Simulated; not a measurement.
**Run report: HfO2, single-point calculation (part 1 of 2)**

HfO2 (P4₂/mnm, 6 atoms in the cell), computed with DFT, HSE06, plane waves, PAW, no spin polarisation (unnamed code).

The structure was built on a prototype by a generator. The geometry comes from this level: r2SCAN (a point of a series of strains). It belongs to a series of runs on one base structure; here: epitaxial_xy strain -3.0%.

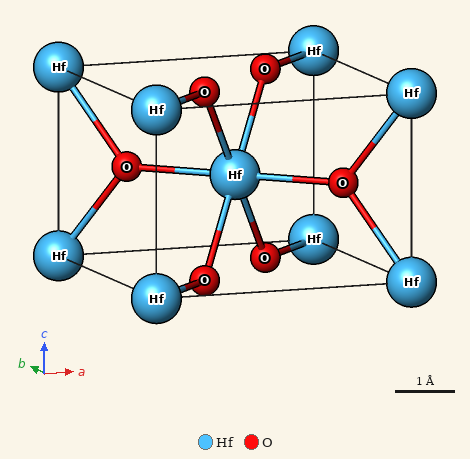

Figure 1. The structure as given in the input (ball-and-stick view of the cell of the calculation, seen slightly off an axis). An atom can appear more than once, as a periodic image.

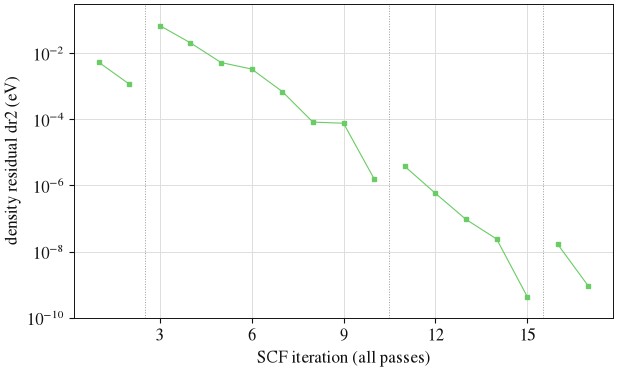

Figure 2. Convergence of the self-consistent field: density residual dr2 against the SCF iteration. The run starts with a semilocal functional; after that each stretch between dotted lines is one SCF of the hybrid functional between two exact rebuilds of the exchange operator by the outer loop. Early passes are stopped at a loose threshold. The passes take 2, 8, 5 and 2 iterations.

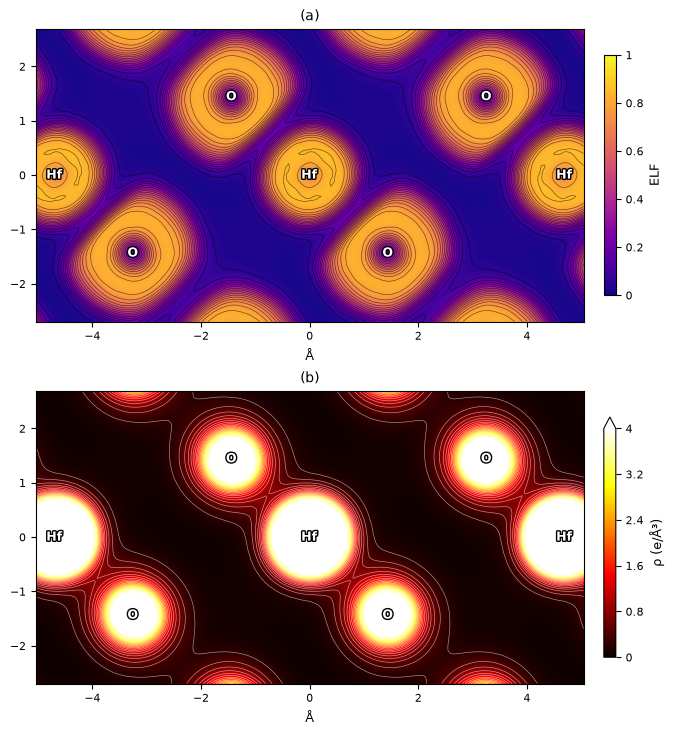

Figure 3. (a) electron localisation function; (b) valence charge density (pseudo) on the (001) plane of the conventional cell. Atoms in the plane: Hf and O. Hf–O (2.04 Å): ρ is about 0.87 e/Å³ halfway; the ELF peaks at about 0.85 in the valence shell of O, 0.6 Å from its nucleus, and drops to about 0.20 between the two atoms. Away from the nuclei the density in this plane falls to 0.04 e/Å³ at its lowest. The strong features right at Hf lie inside the PAW spheres (semicore, d or f shells) and say nothing about bonding. The plotted fields are those of the smooth pseudo-waves, so they aren't physical inside the PAW spheres.

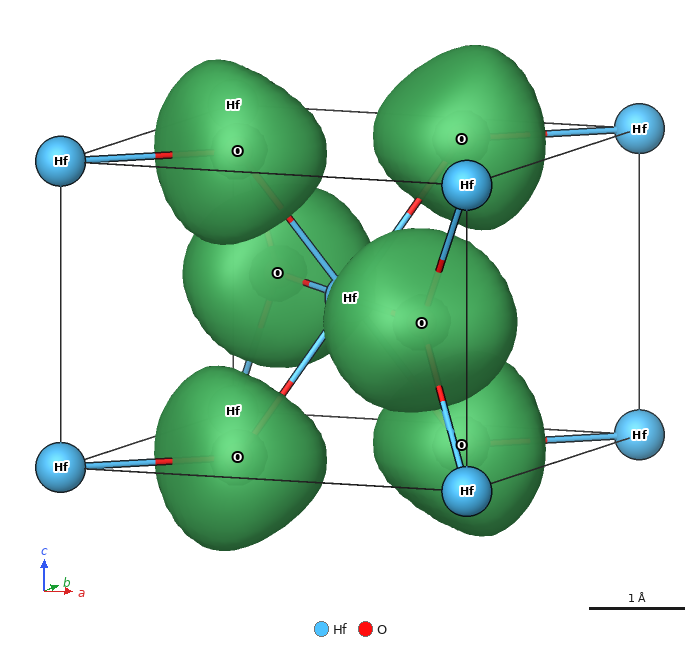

Figure 4. Isosurface of the electron localisation function at 0.6 (green), seen slightly off an axis. Core shells and regions of very low density are left out. Sticks mark near contacts. The outline is the cell set on symmetry axes. Values along some short contacts: Hf–O (2.04 Å): the ELF peaks at about 0.85 in the valence shell of O, 0.6 Å from its nucleus, and drops to about 0.20 between the two atoms. Hf–O (2.09 Å): the ELF peaks at about 0.80 in the valence shell of O, 0.6 Å from its nucleus, and drops to about 0.20 between the two atoms.

The input and output of the run follow.

### Input
```yaml
crystal:
  lattice:
    - [4.6931337186, 0.0, 0.0]
    - [0.0, 4.6931337186, 0.0]
    - [0.0, 0.0, 3.2882890728]
  atoms:
    - { symbol: Hf, position: [0.0, 0.0, 0.0] }
    - { symbol: Hf, position: [0.5, 0.5, 0.5] }
    - { symbol: O, position: [0.3067458751, 0.3067458751, 0.0] }
    - { symbol: O, position: [0.1932541249, 0.8067458751, 0.5] }
    - { symbol: O, position: [0.8067458751, 0.1932541249, 0.5] }
    - { symbol: O, position: [0.6932541249, 0.6932541249, 0.0] }
kpoints:
  mp_grid: { grid: [4, 4, 4] }
  band_path:
    path:
      - [0.0, 0.0, 0.0]
      - [0.0, 0.5, 0.0]
      - [0.5, 0.5, 0.0]
      - [0.0, 0.0, 0.5]
      - [0.0, 0.5, 0.5]
      - [0.5, 0.5, 0.5]
    npoints: 1
hamiltonian:
  xc: hse06
scf:
  occupations: { method: fixed }
  n_extra_bands: 5
output:
  forces: true
  stress: true
  eigenvalues: true
  write_density: true
  write_potential: true
  elf: true
  volumetric_format: npy
```

### Output
```
Warning: output.stress: scf.convergence.dr2_threshold = 1e-7 eV (the SCF's general default) is looser than the 6e-10 eV advised for a printed stress (1e-10 eV for each atom of the cell: 6). What an SCF threshold leaves in a stress goes as its square root, and in the free energy as the threshold itself, and one threshold admits the most on a small cell: of the crystals measured, under no hybrid functional and no lock of the moments, on runs that ended without the residual-converged pass, on stresses that held no estimate of that error, the worst erred by over 100 MPa in a component at 1e-7 eV an atom and by under 5 at 1e-10. Set scf.convergence.dr2_threshold to 6e-10 eV or tighter. The threshold is an SCF's pass mark: one that does not reach it within its budget of iterations ends unconverged, or closes short of it on a stop that the run arms, and scf.convergence.dr2_threshold's page says what that costs each kind of run
Warning: output.stress: scf.exx.energy_threshold = 1e-6 eV is looser than the 6e-8 eV advised for a stress under a hybrid functional (1e-8 eV for each atom of the cell: 6). Every SCF of the exchange loop can meet its threshold on dr2 while the loop round them stops early: no threshold on dr2 bounds what that leaves in the stress. Set scf.exx.energy_threshold to 6e-8 eV or tighter. The threshold is the loop's pass mark: a loop that does not reach it within its budget of cycles ends unconverged, and scf.exx.energy_threshold's page has the law
scf.n_extra_bands = 5 over 38 filled bands (N_el = 76.0): the run solves 43 bands
Engine: dft, x86_64-unknown-linux-gnu
Pseudopotentials: kind: paw
Pseudopotential: Hf, paw, valence charge 26, recommended cutoff 420 eV (normal), Hf.paw
Pseudopotential: O, paw, valence charge 6, recommended cutoff 420 eV (normal), O.paw
Functional definition: HSE06
  parameter a = 0.25
  parameter omega = 0.11/bohr
  exchange = pbe_x - a*pbe_x_sr(omega) + a*exact_x_sr(omega)
  correlation = pbe_c
davidson cushion auto → on  (no smearing: the cushion is to keep the highest requested band from converging to the state above it; pin scf.eigensolver.cushion to override)
Crystal: 6 atoms, lattice volume = 72.426 Å³
Basis set: ecut = 420 eV, 1443 PW (Γ), exchange–correlation on 64×64×48 points (8 copies of the dense FFT grid, shifted against one another)
Bands: 43, of which v1, the nominal top of the filled ones, is band 38 counted from 1 (37 counted from 0)
Symmetry: 16 space group operations
Space group: P42/mnm (ITA 136), of the structure as read, at distance tolerance 4.2e-5 Å
k-points: 18 of 64
Non-local potential: Hf, projectors of the file, l = 0: 3, l = 1: 2, l = 2: 2, l = 3: 3
Non-local potential: O, projectors of the file, l = 0: 2, l = 1: 2, l = 2: 1
PAW form: soft (Blöchl's): semilocal exchange-correlation on the pseudo side does not see the compensation charge
PAW frozen core: Hf, regenerated for the run's functional, and the local potential with it (the file was generated under x = pbe(κ = 0.804, μ = 0.2195149727645171), c = pbe(β = 0.06672455060314922))
PAW frozen core: O, regenerated for the run's functional, and the local potential with it (the file was generated under x = pbe(κ = 0.804, μ = 0.2195149727645171), c = pbe(β = 0.06672455060314922))
PAW one-centre angular grid: Hf, 590 points (default); XC on 64 Gauss nodes
PAW one-centre angular grid: O, 110 points (default); XC on 96 Gauss nodes
Initial density: superposition of atomic densities (neutral atoms: chi_scale 0, normalization atom), corrected by the library's trained network
Initial wavefunctions: pseudopotential atomic-orbital guess
Functional: x = pbe(κ = 0.804, μ = 0.2195149727645171), c = pbe(β = 0.06672455060314922), warm-up for x = pbe(κ = 0.804, μ = 0.2195149727645171) + 0.25 (exact − pbe) at short range (hse, ω = 0.20786987370883472 Å⁻¹), c = pbe(β = 0.06672455060314922); HSE06 as pw.x's `hse` composes it (authors' and Libxc's form: `xc: wpbeh`)
SCF iter   1: F=—  HF=-33722.928788 eV  |F-HF|=—  |Δ(HF+E_count)|=         —  Δρ=3.08e-3  dr2=5.34e-3  ethr=1.77e-3  ⟨swp⟩=5.3  Hψ=3149  notcnv=0
preconditioner: auto → none  [insulator: Δε(μ)=4.137 eV  Ē_g=17.057 eV  n_scr=30 (ndim 8)  ℏωp=37.0 eV  f_vac=0.076]
SCF iter   2: F=-33722.929601 eV  HF=-33722.929941 eV  |F-HF|=3.41e-4  |Δ(HF+E_count)|=   1.15e-3  Δρ=1.75e-3  dr2=1.16e-3  ethr=7.02e-6  ⟨swp⟩=4.2  Hψ=2750  notcnv=0
SCF 1 stopped early in 2 iterations: F = -33722.929601 eV  dr2 = 1.16e-3
  greatest PAW one-centre occupation: 0.999 electrons in one spin orbital (limit 2), on the Hf atom at site 1 (counted from 0), in its partial waves of l = 0
Initial density: handed on by an earlier stage of this run
Initial wavefunctions: those handed on with the density
Functional: x = pbe(κ = 0.804, μ = 0.2195149727645171) + 0.25 (exact − pbe) at short range (hse, ω = 0.20786987370883472 Å⁻¹), c = pbe(β = 0.06672455060314922); HSE06 as pw.x's `hse` composes it (authors' and Libxc's form: `xc: wpbeh`)
Exchange kernel: α = 0.2500, screened, ω = 0.2079 Å⁻¹, Wigner–Seitz truncation, v(0) = 1030.2878 eV·Å³, q-mesh 4×4×4, nearest image of the exchange supercell L = 13.15 Å, pair-density grid 30×30×20, without the augmentation charges, whose exchange is taken in its separable form by FFT convolution over the k-point mesh (sized by the pseudopotential files, 32×32×24 at the most), smooth part of the exact exchange by density-matrix convolution in up to 2.50 GiB of GPU memory as planned if the GPU has room (build and FFT work areas not counted)
Frozen-core exchange: fock
SCF iter   1: F=—  HF=-33723.407036 eV  |F-HF|=—  |Δ(HF+E_count)|=         —  Δρ=1.01e-2  dr2=6.80e-2  ethr=1.52e-5  ⟨swp⟩=6.2  Hψ=3478  notcnv=0
preconditioner: auto → none  [insulator: Δε(μ)=5.868 eV  Ē_g=20.497 eV  n_scr=30 (ndim 8)  ℏωp=37.0 eV  f_vac=0.076]
SCF iter   2: F=—  HF=-33723.307043 eV  |F-HF|=—  |Δ(HF+E_count)|=   1.00e-1  Δρ=6.70e-3  dr2=2.05e-2  ethr=1.52e-5  ⟨swp⟩=4.0  Hψ=2812  notcnv=0
SCF iter   3: F=—  HF=-33723.301056 eV  |F-HF|=—  |Δ(HF+E_count)|=   5.99e-3  Δρ=2.10e-3  dr2=5.20e-3  ethr=1.52e-5  ⟨swp⟩=3.0  Hψ=2437  notcnv=0
SCF iter   4: F=—  HF=-33723.339931 eV  |F-HF|=—  |Δ(HF+E_count)|=   3.89e-2  Δρ=1.96e-3  dr2=3.30e-3  ethr=1.72e-6  ⟨swp⟩=4.1  Hψ=2887  notcnv=0
SCF iter   5: F=—  HF=-33723.338660 eV  |F-HF|=—  |Δ(HF+E_count)|=   1.27e-3  Δρ=1.10e-3  dr2=6.90e-4  ethr=1.72e-6  ⟨swp⟩=4.0  Hψ=2467  notcnv=0
iter 6 solved again at ethr=1.07e-8 eV; its pass at ethr=7.99e-7 eV (dr2=8.11e-6 eV) is discarded
SCF iter   6: F=—  HF=-33723.338453 eV  |F-HF|=—  |Δ(HF+E_count)|=   2.06e-4  Δρ=1.53e-4  dr2=8.21e-5  ethr=1.07e-8  ⟨swp⟩=3.3  Hψ=4092  notcnv=0
eigensolver tolerance schedule: the retry pair's looser diagonalisation over-reported the residual by 0.14 of it (diagonalisation noise at 0.14 of the residual, at the tolerance the schedule requests for it); recorded, not acted on — ethr = c·dr2/N_el stays at c = 1.0e-1
SCF iter   7: F=—  HF=-33723.339134 eV  |F-HF|=—  |Δ(HF+E_count)|=   6.81e-4  Δρ=3.03e-4  dr2=7.59e-5  ethr=9.40e-9  ⟨swp⟩=4.5  Hψ=3018  notcnv=0
SCF iter   8: F=-33723.339108 eV  HF=-33723.339108 eV  |F-HF|=1.37e-8  |Δ(HF+E_count)|=   2.63e-5  Δρ=1.23e-5  dr2=1.58e-6  ethr=9.40e-9  ⟨swp⟩=4.0  Hψ=2688  notcnv=0
SCF 2 stopped early in 8 iterations: F = -33723.339108 eV  dr2 = 1.58e-6
  Residual-converged pass: ⟨swp⟩=3.1  Hψ=1959  notcnv=0  max |occ|·‖R‖ = 6.5e-6 eV (tolerance 6.7e-6 eV)  dr2=1.58e-6  dr2_onsite=1.38e-8  max |Δocc| = 0.0e0
  greatest PAW one-centre occupation: 1.003 electrons in one spin orbital (limit 2), on the Hf atom at site 1 (counted from 0), in its partial waves of l = 0
hybrid outer 1: dexx = +4.286e-2 eV, tail = 2.08e-3 eV
Exchange kernel: α = 0.2500, screened, ω = 0.2079 Å⁻¹, Wigner–Seitz truncation, v(0) = 1030.2878 eV·Å³, q-mesh 4×4×4, nearest image of the exchange supercell L = 13.15 Å, pair-density grid 30×30×20, without the augmentation charges, whose exchange is taken in its separable form by FFT convolution over the k-point mesh (sized by the pseudopotential files, 32×32×24 at the most), smooth part of the exact exchange by density-matrix convolution in up to 2.50 GiB of GPU memory as planned if the GPU has room (build and FFT work areas not counted)
Frozen-core exchange: fock
```

The HSE06 single point behind this (6 atoms in its input) took 41 s of wall time on one NVIDIA H100 GPU, with 2 threads of AMD EPYC 7R13 (Zen 3). The host was shared, so the time is rough. The unnamed code was a development build.
